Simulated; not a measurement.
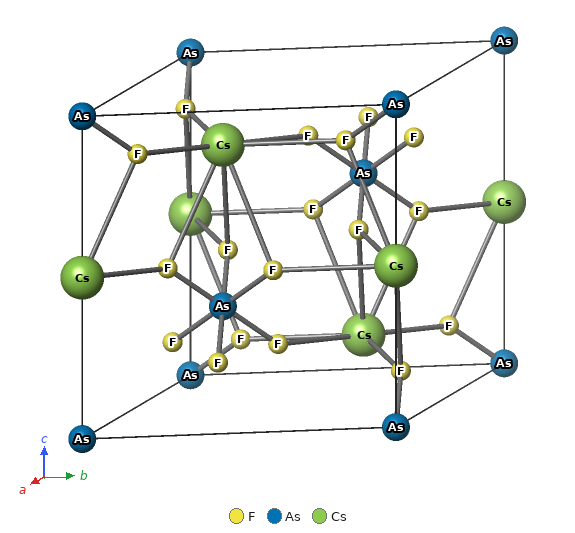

Crystal structure, ball-and-stick style, seen slightly off an axis. The wireframe shows the conventional unit cell. Cell: a = 8.01 Å, b = 8.01 Å, c = 8.30 Å, α = 90.00°, β = 90.00°, γ = 120.00°.

The structure is a generated cell, made by putting these elements into a known structure type (the compound may or may not exist in this form); no relaxation was done. It was the input of a calculation with the program.

Question: Characterise what is shown.

Answer: Chemical formula CsAsF6. The space group is R-3 (No. 148); the lattice is rhombohedral (trigonal R). The cell has 24 atoms, namely 3 Cs, 3 As, 18 F. F is linked to two Cs and one As (about 3.2 to 3.4 Å to Cs, 1.9 Å to As). Each As atom has six F in an octahedral arrangement at about 1.9 Å around it. About every Cs there are twelve F at about 3.2 to 3.4 Å. With all bonds counted the structure is a three-dimensional framework. Leaving out the bonds to Cs, what remains is separate AsF6 groups.

Run with DFT, PAW plane waves, PBE and these settings: E_cut = 420 eV, k-points about 0.24 Å⁻¹ apart, Gaussian smearing of 0.077 eV, no spin polarisation.

Question: Does it come out as a metal, or with a gap?

Answer: An insulator at this level, with a gap of 3.24 eV on the k-mesh.

Question: List the Bader charges.

Answer: Cs +0.96 e; As +2.74 e; F -0.62 e.

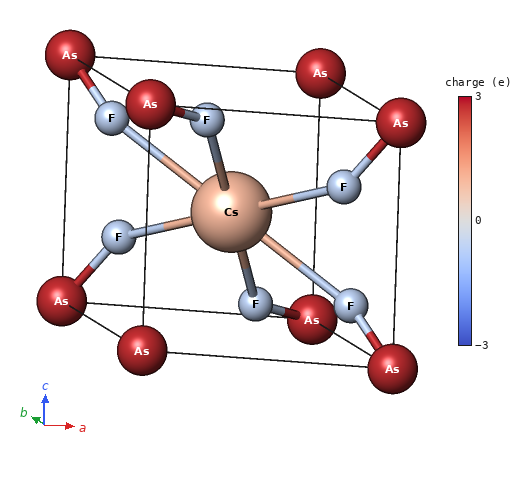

The atoms coloured by those charges. The run's cell of 8 atoms is drawn, so axes and origin can differ from the first picture.

Question: Are forces and stress small enough to call this relaxed?

Answer: No. The largest force is 2.29 eV/Å, on F. The pressure is -8.7 GPa, so the cell would contract.

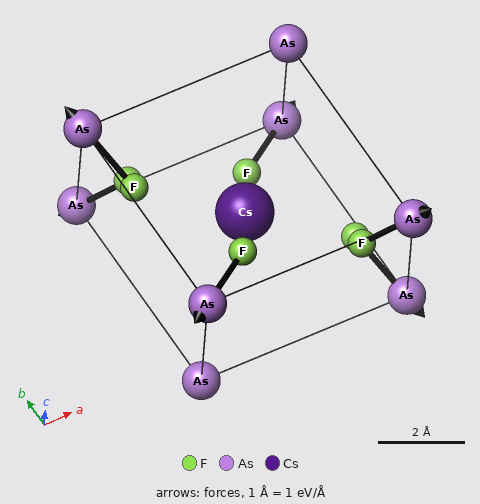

The forces as arrows. The run's cell of 8 atoms is drawn, so axes and origin can differ from the first picture.

Time and hardware: the run behind this (8 atoms in its input) took 59 s of wall time on one thread (processor not recorded). The program was a development build.
